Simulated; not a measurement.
Input

```
crystal:
  lattice:
    - [3.2836310089, 0.0, 0.0]
    - [-1.6418155045, 2.8437078704, 0.0]
    - [0.0, 0.0, 45.4906169669]
  atoms:
    - { symbol: Se, position: [0.3333333333, 0.6666666667, 0.392886609] }
    - { symbol: W, position: [0.6666666667, 0.3333333333, 0.4298767521] }
    - { symbol: Se, position: [0.3333333333, 0.6666666667, 0.4668234332] }
    - { symbol: Se, position: [0.0, 0.0, 0.5331765668] }
    - { symbol: W, position: [0.3333333333, 0.6666666667, 0.5701667099] }
    - { symbol: Se, position: [0.0, 0.0, 0.607113391] }
  periodic: [true, true, false]
basis:
  ecutwfc: 420
kpoints:
  mp_grid: { grid: [9, 9, 1] }
hamiltonian:
  xc: pbe
  dispersion: d3bj
scf:
  occupations: { method: gaussian, width: 0.02 }
output:
  forces: true
  stress: true
  eigenvalues: true
  write_density: true
  write_potential: true
  elf: true
  volumetric_format: npy
relax:
  adjacent_minimum: "off"
  f_tol: 0.005
  max_steps: 80
  cell: { stress_2d_tol: 0.02 }
```

Run with:

```sh
dft run input.yaml --threads 2 --pin off --max-ram 5120MiB --backend cpu --events-out ev --progress --plain --runs-dir out
```

The fields are those of the relaxed geometry.

Method: DFT PBE+D3(BJ), scalar-relativistic, plane waves, PAW.

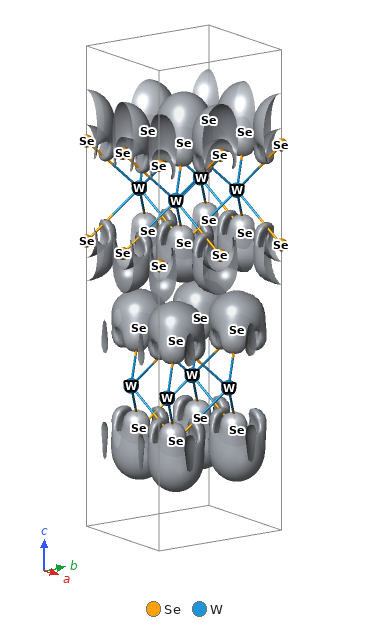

WSe$_{2}$ (slab). Isosurface of the ELF at 0.75 (grey), seen slightly off an axis. Core shells and regions of very low density are left out. Sticks mark near contacts.

Core electrons are frozen (PAW), and the valence fields are smoothed inside the atomic spheres.

> Identify the bonds, lone pairs and shells in this picture.

The ELF exceeds this value in four regions wrapped around Se (the valence shell of each), counted in one cell of 6 atoms. Counts are for one cell; the picture repeats the cell along the surface.

Values along some short contacts:
W–Se (2.53 Å): the ELF is about 0.55 at the midpoint.

> Does the calculation make it a metal, or give it a gap?

It is gapped, with a Kohn–Sham gap of 1.4 eV on the k-point mesh (the band edges may lie off the mesh, which would make the gap smaller).

A run of the PBE+D3(BJ) cell relaxation behind this (6 atoms in its input) took 1.8 min (wall time) on 2 threads of Intel Xeon at 2.7 GHz, with a peak memory of 0.81 GiB. The host was shared, so the time is rough. The program was a development build.
